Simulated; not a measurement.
Run report: HfN, single-point calculation

HfN (Fm-3m, 2 atoms in the cell), computed with DFT, PBE, PAW with the program's default frozen-core files, scalar-relativistic, no spin polarisation.

Its volume is 0.62 times that of the source entry. It belongs to a series of runs on one base structure; here: volume scaled by 0.62, to set the pressure. Figures and captions count atoms from 1; the log counts them from 0 in places.

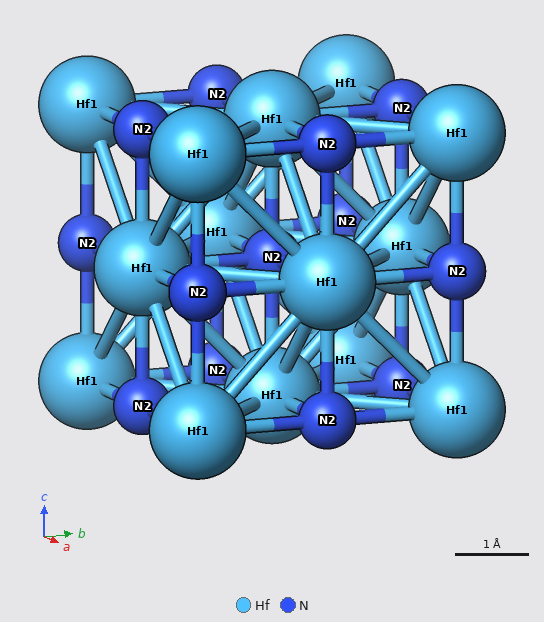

Fig. 1: The structure (ball-and-stick view of the cell 4 times as large as that of the calculation, set on its symmetry axes, seen slightly off an axis; atoms are numbered from 1 in the order of the input).

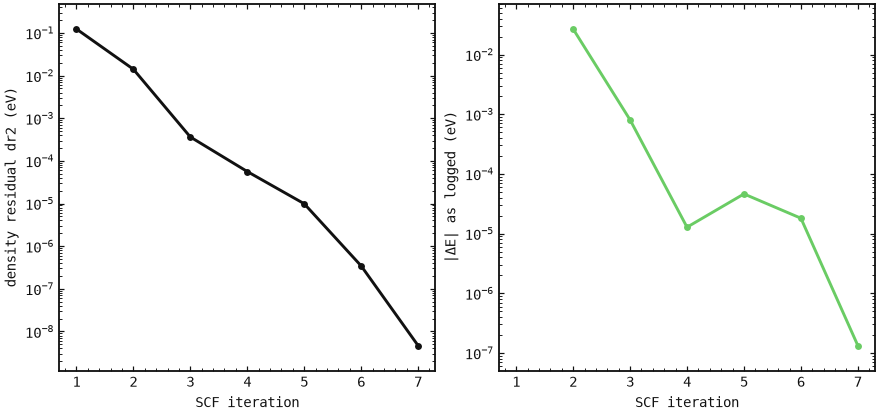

Fig. 2: Convergence of the self-consistent field: density residual dr2 and size of the energy change against the SCF iteration. The residual falls at every step.

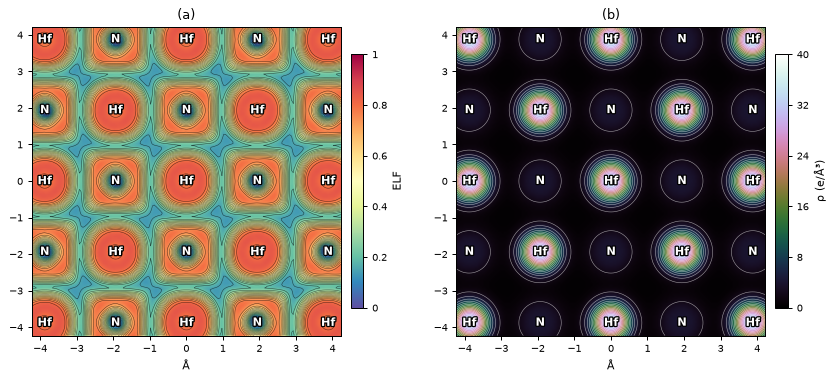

Fig. 3: (a) ELF; (b) valence pseudo-density on the (010) plane of the conventional cell. Atoms in the plane: Hf and N. Hf–N (1.94 Å): ρ at the midpoint is about 1.2 e/Å³, with its minimum of 1 e/Å³ about 1.1 Å from Hf; the ELF peaks at about 0.75 in the valence shell of N, 0.6 Å from its nucleus, and drops to about 0.20 between the two atoms; no shared pair; the contact is polar. Hf–Hf (2.74 Å): ρ is about 0.37 e/Å³ halfway; the ELF is about 0.15 at the midpoint (no localised pair between them). Away from the nuclei the density in this plane falls to 0.37 e/Å³ at its lowest. The strong features right at Hf lie inside the PAW spheres (semicore, d or f shells) and say nothing about bonding. In a PAW calculation such maps are meaningful between the atoms, not at the nuclei.

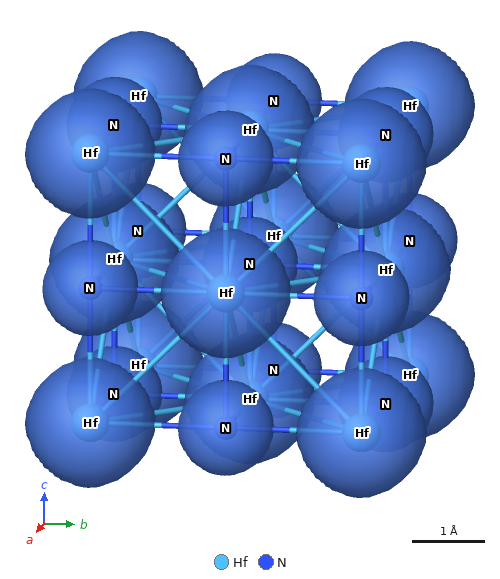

Fig. 4: Isosurface of the valence pseudo-density at 1.5 e/Å³ (blue), seen slightly off an axis. Sticks mark near contacts. The outline is the cell set on symmetry axes. At this value the density breaks into separate islands; it holds about 75 % of the electrons treated as valence (semicore included). It is pinched off along the Hf–N (1.94 Å) and Hf–Hf (2.74 Å) contacts. On the grid the lowest density along these lines, outside the cores, is 1 e/Å³ (Hf–N, 1.94 Å) and 0.37 e/Å³ (Hf–Hf, 2.74 Å).

These pictures come from the run below.

The input
```yaml
crystal:
  lattice:
    - [0.0, 1.9389635833, 1.9389635833]
    - [1.9389635833, 0.0, 1.9389635833]
    - [1.9389635833, 1.9389635833, 0.0]
  atoms:
    - { symbol: Hf, position: [0.0, 0.0, 0.0] }
    - { symbol: "N", position: [0.5, 0.5, 0.5] }
kpoints:
  mp_grid: { grid: [18, 18, 18] }
scf:
  occupations: { method: fermi_dirac, width: 0.05 }
hamiltonian:
  xc: pbe
  pseudopotentials: { kind: paw }
output:
  forces: true
  stress: true
  eigenvalues: true
  write_density: true
  write_potential: true
  elf: true
  volumetric_format: npy
```

Command:
```bash
dft run input.yaml --threads 1 --pin off --max-ram 3584MiB --backend cpu --events-out ev --progress --plain --runs-dir out
```

What the program printed
```
Engine: dft, x86_64-unknown-linux-gnu
Pseudopotentials: kind: paw
Pseudopotential: Hf, paw, valence charge 26, recommended cutoff 420 eV (normal), Hf.paw
Pseudopotential: N, paw, valence charge 5, recommended cutoff 420 eV (normal), N.paw
Functional definition: PBE
  parameter kappa = 0.804
  parameter beta = 0.06672455060314922
  exchange = pbe_x(kappa = kappa, mu = beta*pi^2/3)
  correlation = pbe_c(beta = beta)
Crystal: 2 atoms, lattice volume = 14.579 Å³
Basis set: ecut = 420 eV, 283 PW (Γ), exchange–correlation on 40×40×40 points (8 copies of the dense FFT grid, shifted against one another)
Bands: 20, of which v1, the nominal top of the filled ones, is band 16 counted from 1 (15 counted from 0)
Symmetry: 48 space group operations
Space group: Fm-3m (ITA 225), of the structure as read, at distance tolerance 2.4e-5 Å
k-points: 195 of 5832
Non-local potential: Hf, projectors of the file, l = 0: 3, l = 1: 2, l = 2: 2, l = 3: 3
Non-local potential: N, projectors of the file, l = 0: 2, l = 1: 2, l = 2: 1
PAW form: soft (Blöchl's): semilocal exchange-correlation on the pseudo side does not see the compensation charge
PAW one-centre angular grid: Hf, 590 points (default); XC on 64 Gauss nodes
PAW one-centre angular grid: N, 110 points (default); XC on 64 Gauss nodes
Initial density: superposition of atomic densities (neutral atoms: chi_scale 0, normalization atom), corrected by the library's trained network
Initial wavefunctions: pseudopotential atomic-orbital guess
Functional: x = pbe(κ = 0.804, μ = 0.2195149727645171), c = pbe(β = 0.06672455060314922)
SCF iter   1: F=—  HF=-16102.387893 eV  |F-HF|=—  |Δ(HF+E_count)|=         —  Δρ=3.12e-2  dr2=1.24e-1  ethr=1.77e-3  ⟨swp⟩=5.6  Hψ=19203  notcnv=0
preconditioner: auto → none  [insulator: Δε(μ)=0.158 eV  Ē_g=21.954 eV  σ=0.050 eV  W_gap=0.66  n_scr=8 (ndim 8)  ℏωp=52.4 eV  f_vac=0.000  D(μ)=0.23/eV (n_scr^D=0)  ε∞_Penn≈6.7]
SCF iter   2: F=—  HF=-16102.361129 eV  |F-HF|=—  |Δ(HF+E_count)|=   2.68e-2  Δρ=1.05e-2  dr2=1.41e-2  ethr=3.99e-4  ⟨swp⟩=2.1  Hψ=6304  notcnv=0  defer=53
SCF iter   3: F=—  HF=-16102.361934 eV  |F-HF|=—  |Δ(HF+E_count)|=   8.05e-4  Δρ=2.74e-3  dr2=3.64e-4  ethr=4.55e-5  ⟨swp⟩=2.0  Hψ=7181  notcnv=0  defer=53
SCF iter   4: F=—  HF=-16102.361947 eV  |F-HF|=—  |Δ(HF+E_count)|=   1.28e-5  Δρ=1.07e-3  dr2=5.63e-5  ethr=1.17e-6  ⟨swp⟩=2.8  Hψ=8116  notcnv=0  defer=53
SCF iter   5: F=—  HF=-16102.361993 eV  |F-HF|=—  |Δ(HF+E_count)|=   4.62e-5  Δρ=4.04e-4  dr2=9.89e-6  ethr=1.81e-7  ⟨swp⟩=2.1  Hψ=6589  notcnv=0  defer=53
SCF iter   6: F=—  HF=-16102.362011 eV  |F-HF|=—  |Δ(HF+E_count)|=   1.81e-5  Δρ=7.15e-5  dr2=3.45e-7  ethr=3.19e-8  ⟨swp⟩=2.1  Hψ=6945  notcnv=0  defer=53
SCF iter   7: F=-16102.362011 eV  HF=-16102.362011 eV  |F-HF|=2.33e-9  |Δ(HF+E_count)|=   1.33e-7  Δρ=8.10e-6  dr2=4.66e-9  ethr=3.23e-10  ⟨swp⟩=13.2  Hψ=36009  notcnv=0
SCF 1 converged in 7 iterations: F = -16102.362011 eV  dr2 = 4.66e-9
  Residual-converged pass: ⟨swp⟩=1.0  Hψ=4688  notcnv=0  max |occ|·‖R‖ = 7.1e-9 eV (tolerance 1.0e-8 eV)  dr2=4.66e-9  dr2_onsite=3.14e-9  max |Δocc| = 2.7e-10
  greatest PAW one-centre occupation: 0.998 electrons in one spin orbital (limit 2), on the Hf atom at site 0 (counted from 0), in its partial waves of l = 0
SCF converged after 7 iterations
Free energy (F): -16102.362011 eV
Harris-Foulkes:  -16102.362011 eV  (|F-HF|=2.33e-9)
Internal energy: -16102.359503 eV  (E = F + TS)
E sigma→0 (E₀):  -16102.360757 eV
Entropy (-TS):   -0.002508 eV (-1.254 meV/atom)
Fermi energy:    37.489849 eV
--- Per-component energies (eV) ---
  E_band       = 616.971038
  E_kinetic    = 609.883029
  E_local      = -3354.233997  (includes V_loc(G=0)·N_el)
  E_nonlocal   = -1188.779762
  E_hartree    = 1769.822515
  E_xc         = -376.552145
  E_vxc        = -364.462939  (∫ρ·V_xc dr)
  E_paw        = -7069.320086  (= ΣΔE_a)
  E_vpaw       = 1374.922462  (= ΣTr[D̂ρ^β])
  E_aug_tail   = 0.000108  (compensation charges beyond the density's cutoff)
  E_ewald      = -6493.179165
  E_smearing   = -0.002508  (= −TS)
  E_closure    = -0.000000  (closes the sum)
  Σ components = -16102.362011   (vs F -16102.362011, Δ=0.00e0)
--- Forces (eV/Å), atoms counted from 1 ---
  atom   1  Hf    -0.00000000     0.00000000    -0.00000000
  atom   2  N      0.00000000    -0.00000000     0.00000000
  max |Σ_I F_I| component: 1.18e-29 eV/Å
--- Stress (GPa, compression-positive) ---
      342.935510       0.000000       0.000000
       -0.000000     342.935510       0.000000
       -0.000000       0.000000     342.935510
  P = ⅓ Tr σ = 342.9355 GPa (3429.355 kbar)
--- Band table (eV; the first three rows and the last of 195) ---
  k-point 0: bands = ["-24.5096", "7.8292", "7.8292", "7.8292", "17.6022", "25.8020", "25.8020", "25.8020", "26.0765", "26.4908", "26.4908", "26.4908", "34.6164", "34.6164", "34.6164", "36.4654", "36.4654", "36.4654", "40.4859", "40.4859"]
  k-point 1: bands = ["-24.4959", "7.6492", "7.8207", "7.8207", "17.8129", "25.7948", "25.8093", "25.8093", "26.0813", "26.4808", "26.4808", "26.4911", "34.1039", "34.1820", "34.1820", "36.6780", "36.6780", "36.7696", "40.9829", "40.9829"]
  k-point 2: bands = ["-24.4563", "7.1659", "7.7962", "7.7962", "18.3855", "25.7747", "25.8315", "25.8315", "26.0961", "26.4532", "26.4532", "26.4921", "33.0658", "33.2496", "33.2496", "37.1820", "37.1820", "37.2668", "42.2253", "42.2253"]
  k-point 194: bands = ["-23.8794", "5.2327", "5.5836", "6.1672", "19.9143", "25.9202", "26.1844", "26.2091", "26.3048", "26.3135", "26.4222", "26.4692", "29.7674", "31.8918", "32.3544", "38.3974", "40.3068", "47.2334", "48.4418", "49.3257"]
```

File rho_z.tsv
```
# z_ang	rho[e/angstrom^3]
# format = dft-planar-average/11
# lattice	0.000000000	1.938963583	1.938963583
# lattice	1.938963583	0.000000000	1.938963583
# lattice	1.938963583	1.938963583	0.000000000
# sites	2
# site	72	0.000000000	0.000000000	0.000000000
# site	7	1.938963583	1.938963583	1.938963583
0.000000	4.256177e0
0.137105	4.056026e0
0.274211	3.520587e0
0.411316	2.813432e0
0.548422	2.122384e0
0.685527	1.586756e0
0.822633	1.259244e0
0.959738	1.110265e0
1.096843	1.067513e0
1.233949	1.064977e0
1.371054	1.067277e0
1.508160	1.064977e0
1.645265	1.067513e0
1.782371	1.110265e0
1.919476	1.259244e0
2.056581	1.586756e0
2.193687	2.122384e0
2.330792	2.813432e0
2.467898	3.520587e0
2.605003	4.056026e0
```

File v_z.tsv
```
# z_ang	v_es[eV]	v_tot[eV]
# format = dft-planar-average/11
# xc	pbe
# density_cutoff_ev	1680
# datasets	Hf=:simpson_from_first_knot:soft	N=:simpson_from_first_knot:soft
# lattice	0.000000000	1.938963583	1.938963583
# lattice	1.938963583	0.000000000	1.938963583
# lattice	1.938963583	1.938963583	0.000000000
# sites	2
# site	72	0.000000000	0.000000000	0.000000000
# site	7	1.938963583	1.938963583	1.938963583
0.000000	1.804155e1	5.997780e-1
0.137105	1.817579e1	8.908586e-1
0.274211	1.860526e1	1.736554e0
0.411316	1.936333e1	3.039798e0
0.548422	2.018996e1	4.381433e0
0.685527	2.083095e1	5.403701e0
0.822633	2.125514e1	6.099747e0
0.959738	2.144471e1	6.508185e0
1.096843	2.142152e1	6.650526e0
1.233949	2.127298e1	6.605795e0
1.371054	2.118665e1	6.556818e0
1.508160	2.127298e1	6.605795e0
1.645265	2.142152e1	6.650526e0
1.782371	2.144471e1	6.508185e0
1.919476	2.125514e1	6.099747e0
2.056581	2.083095e1	5.403701e0
2.193687	2.018996e1	4.381433e0
2.330792	1.936333e1	3.039798e0
2.467898	1.860526e1	1.736554e0
2.605003	1.817579e1	8.908586e-1
```

Summary

```tsv
quantity	value
outcome	converged
space group (tolerance 0.01 Å)	Fm-3m (225)
electrons treated	31
free energy	−16102.3620 eV
Fermi energy	37.490 eV
pressure	342.94 GPa
largest force (length of the vector)	under 0.001 eV/Å
hardware	1 thread of Intel Xeon @ 2.90GHz (Ice Lake), 64 GiB of memory available, shared host
wall time	4 s
peak memory	0.39 GiB
```

Notes

Spin–orbit coupling is left out, which matters for Hf. The cell holds an odd number of electrons but the run has no spin polarisation. The cell is under a pressure of 343 GPa at this level, so it is not at its volume of zero pressure.
